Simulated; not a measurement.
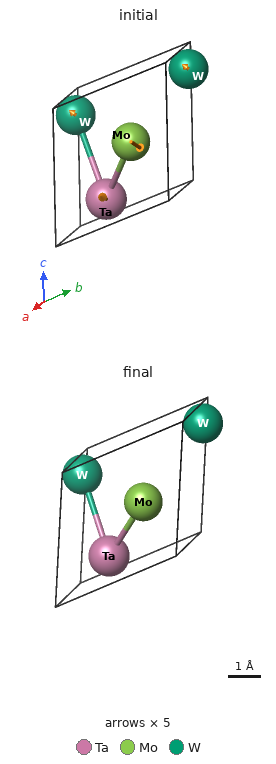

The structure of a crystal of TaMoW (a generated structure, set up in P1) (coarse preliminary run) before (top) and after (bottom) a relaxation, at one scale. The orange arrows give the displacements (the part carried along by the change of the cell is left out), magnified 5 times.

A ball-and-stick model of the cell of the calculation, seen slightly off an axis.

All numbers below come from DFT PBE, scalar-relativistic, plane waves, PAW. Set-up: plane-wave cutoff 420 eV; k-point mesh 6 × 4 × 4; occupations gaussian; smearing width 0.1 eV; no spin polarisation; cell and atoms relaxed; force threshold 0.04 eV/Å; at most 70 steps.

Question: Describe what moved and what it gained.

Answer: The atom that moves furthest relative to the cell is the Mo atom (0.18 Å roughly along [−3 1 −2]). Largest moves by element: Mo 0.18 Å, Ta 0.15 Å, W 0.06 Å. Cell: a 2.742 → 2.798 Å (+2.1 %), b 4.245 → 4.540 Å (+6.9 %), c 4.679 → 4.541 Å (−2.9 %), α 64.1° → 60.0°, β 86.1° → 90.0°, γ 88.3° → 90.0°. Volume +2.2 %. Some distances before and after: Ta–W 3.466 → 3.175 Å, Mo–W 3.003 → 2.761 Å, Mo–Ta 2.987 → 3.223 Å, Mo–W 2.568 → 2.761 Å. The space group (tolerance 0.01 Å) goes from P1 (No. 1) to P3m1 (No. 156). The energy falls by 0.691 eV per cell of the calculation in 5 accepted moves (6 points after the start). Largest force component: 1.4 eV/Å at the start, 0.0012 eV/Å at the end. The pressure goes from 11.12 to −0.02 GPa. The SCF was repeated once at an unchanged geometry on a basis and grid sized afresh for the cell, which shifted the energy by 1.1 meV per cell of the calculation at most.

Limits of the set-up: the k-point mesh is coarse for a cell with partly filled bands.

Time and hardware: the PBE cell relaxation behind this (3 atoms in its input) took 54 s of wall time on one thread of AMD EPYC 7R43 (Zen 3), with a peak memory of 0.46 GiB. Command: `dft run input.yaml --threads 1 --pin off --max-ram 2560MiB --backend cpu --events-out ev --progress --plain --runs-dir out`. The host was shared, so the time is rough. The program was a development build.
